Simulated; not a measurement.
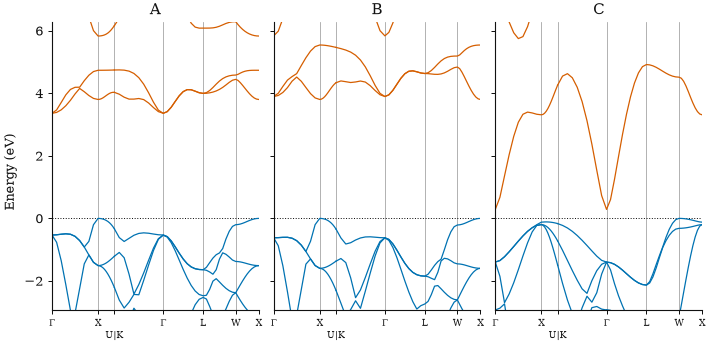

Band structures of three compounds with space group Fm-3m and 3 atoms in the cell that differ in one element, each in its own cell. Zero is the valence-band top, or the Fermi level for a metal. Computed with an electronic-structure code: DFT, PBE, plane waves, PAW, no spin polarisation.

Question: Which panel is which compound? They are ZrO$_{2}$, SnO$_{2}$ and HfO$_{2}$.

Answer: A is ZrO$_{2}$; B is HfO$_{2}$; C is SnO$_{2}$. Gaps along the path: ZrO$_{2}$ 3.36 eV (indirect), at 11.0 Å³ per atom; SnO$_{2}$ 0.29 eV (indirect), at 10.8 Å³ per atom; HfO$_{2}$ 3.80 eV (direct), at 10.8 Å³ per atom.

Spin-orbit coupling is left out, which matters for Hf.

Timing: 3 timed runs behind this (PBE band structure; inputs of 3 atoms) took 0.91 to 1.3 s of wall time each, on 2 threads of AMD EPYC 7R13 (Zen 3). The hosts were shared, so the times are rough. The program was a development build.
